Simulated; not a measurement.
System: In₃Sb₂As.

```xyz
12
Lattice="4.5348 0.0000 0.0000 0.0000 13.5999 0.0000 0.0000 0.0000 6.3976" Properties=species:S:1:pos:R:3 pbc="T T T"
As    0.0000    0.0000    0.0150
As    2.2674    6.7999    3.2138
In    2.2674    0.0000    1.4714
In    0.0000    6.7999    4.6702
Sb    2.2674   11.3465    3.1898
Sb    0.0000    4.5466    6.3886
In    2.2674    4.6483    1.6648
In    0.0000   11.4483    4.8636
Sb    2.2674    2.2534    3.1898
Sb    0.0000    9.0533    6.3886
In    2.2674    8.9516    1.6648
In    0.0000    2.1516    4.8636
```

Space group Imm2; started from the ordered alloy on zincblende lattice prototype, which need not be the ambient phase.

All numbers below come from DFT, r2SCAN, plane waves, PAW.

**Predict the valence pseudo-density and electron localisation function between the atoms.**

In–As (2.65 Å): the density is about 0.4 e/Å³ at the midpoint; the ELF peaks at about 0.75 between the atoms: a covalent bond.
In–Sb (2.83 Å): ρ at the midpoint is about 0.35 e/Å³; the ELF peaks at about 0.70 between the atoms.

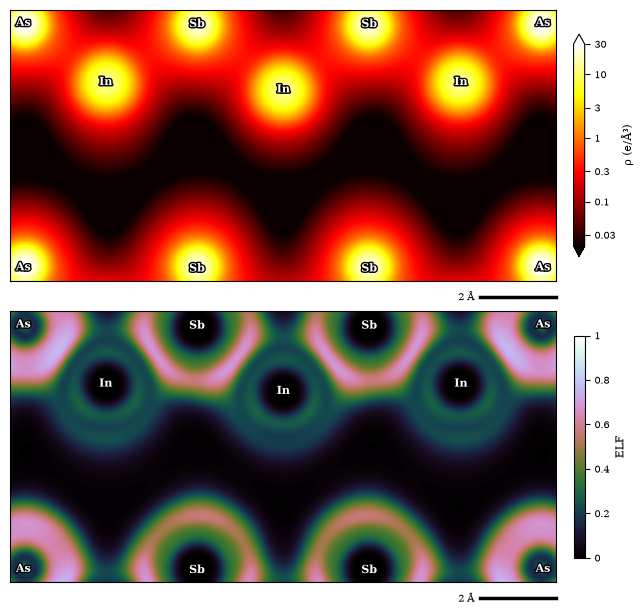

Computed valence pseudo-density and electron localisation function on the (100) plane of the conventional cell, in this order. 

In a PAW calculation such maps are meaningful between the atoms, not at the nuclei.

Time and hardware: the r2SCAN relaxation behind this (6 atoms in its input) took 2.2 min of wall time on 4 threads of Arm Neoverse V2, with a peak memory of 1.1 GiB. The command was `dft run input.yaml --threads 4 --pin off --max-ram 6451MiB --backend cpu --events-out ev --progress --plain --runs-dir out`. The host was shared with other jobs. The program was a development build.
